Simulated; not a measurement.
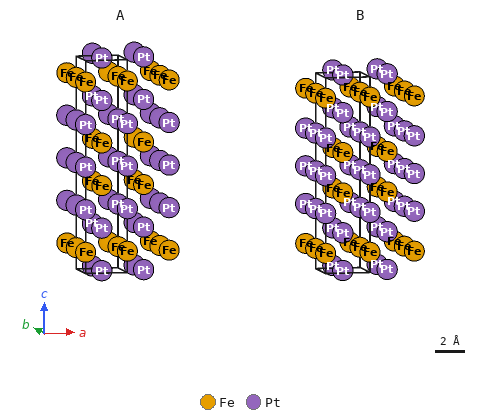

Two geometries of a crystal of Fe2Pt3 (a generated structure, set up in I4/mmm) (coarse preliminary run), drawn at one scale. One is the start of a relaxation, the other its converged end. Style: spheres-only. Shown: the conventional cell (2 times the calculation's cell), repeated 2 × 2 × 1 with one cell outlined, slightly off an axis. Lengths and directions refer to the drawn axes.

Level of theory: DFT PBE, scalar-relativistic, plane waves, PAW. (plane-wave cutoff 420 eV; k-point mesh 8 × 8 × 8; occupations gaussian; smearing width 0.1 eV; collinear spin; cell and atoms relaxed; force threshold 0.04 eV/Å; at most 70 steps)

Which geometry has the lower energy?

Structure B is the relaxed one. Over 6 accepted moves (8 points after the start) the energy falls by 114 meV per atom. The largest force component goes from 2.3 to 0.019 eV/Å. The pressure goes from 8.80 to 0.05 GPa. The line search rejected the trial step at point 5 of the run, counted from 0. The SCF was repeated once at an unchanged geometry on a basis and grid sized afresh for the cell, which shifted the energy by 0.7 meV per atom at most. The largest moves relative to the cell, 0.100 Å, are those of Pt atoms. By element the largest moves are Pt 0.100 Å, Fe 0.045 Å. The drawn cell changes as follows: a = b 3.050 → 3.239 Å (+6.2 %), c 15.252 → 14.019 Å (−8.1 %); the volume changes by +3.6 %. Near-neighbour distances that change, for instance: Pt–Pt 3.050 → 2.704 Å, Fe–Pt 3.050 → 2.858 Å, Fe–Fe 3.050 → 2.895 Å, Pt–Pt 2.642 → 2.795 Å. The space group stays I4/mmm (No. 139).

The PBE cell relaxation behind this (5 atoms in its input) took 58 s of wall time on 4 threads of Arm Neoverse V2, with a peak memory of 0.66 GiB. Command: `dft run input.yaml --threads 4 --pin off --max-ram 8192MiB --backend cpu --events-out ev --progress --plain --runs-dir out`. The host was shared, and the program was a development build.
